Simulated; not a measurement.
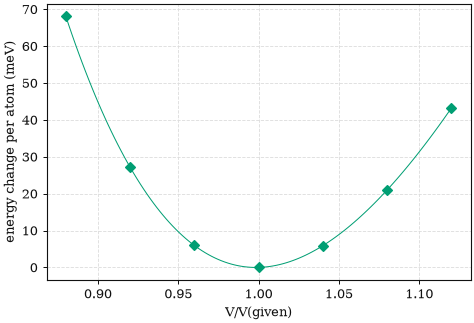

The plot gives the computed energy change per atom against V/V(given) for Tl, space group Fm-3m (No. 225).

The given structure:
```
CELL_PARAMETERS angstrom
0.00000 2.38469 2.38469
2.38469 0.00000 2.38469
2.38469 2.38469 0.00000
ATOMIC_POSITIONS crystal
Tl 0.00000 0.00000 0.00000
```

Calculation: plane-wave DFT, scalar-relativistic PAW made under PBE with cores redone for the functional, no dispersion; the given relaxed cell is scaled uniformly, energy at zero smearing counts from the unscaled cell, pressure at the given Fermi-Dirac smearing is positive in compression. Level: LDA, no spin polarisation.

- wave cutoff: 420 eV
- smearing width: 0.1 eV
- k mesh: 13×13×13

V(given) is 27.12 Å³/atom.

From this curve and the settings, what does the calculation give for the pressure at the same points?

The pressure falls from 7.80 GPa at V/V(given) 0.88 to −3.65 GPa at 1.12, and changes sign near 1.00.

| V/V(given) | pressure (GPa) |
| --- | --- |
| 0.88 | 7.80 |
| 0.92 | 4.50 |
| 0.96 | 1.94 |
| 1.00 | −0.04 |
| 1.04 | −1.57 |
| 1.08 | −2.75 |
| 1.12 | −3.65 |

Timing: 7 timed runs behind this needed 0.81 to 1.1 s of wall time each (median 0.85 s), on 2 threads of Arm Neoverse V1. Launch command: `dft run input.yaml --threads 2 --pin off --max-ram 5120MiB --backend cpu --events-out ev --progress --plain --runs-dir out`. The hosts were shared, and the program was a development build.
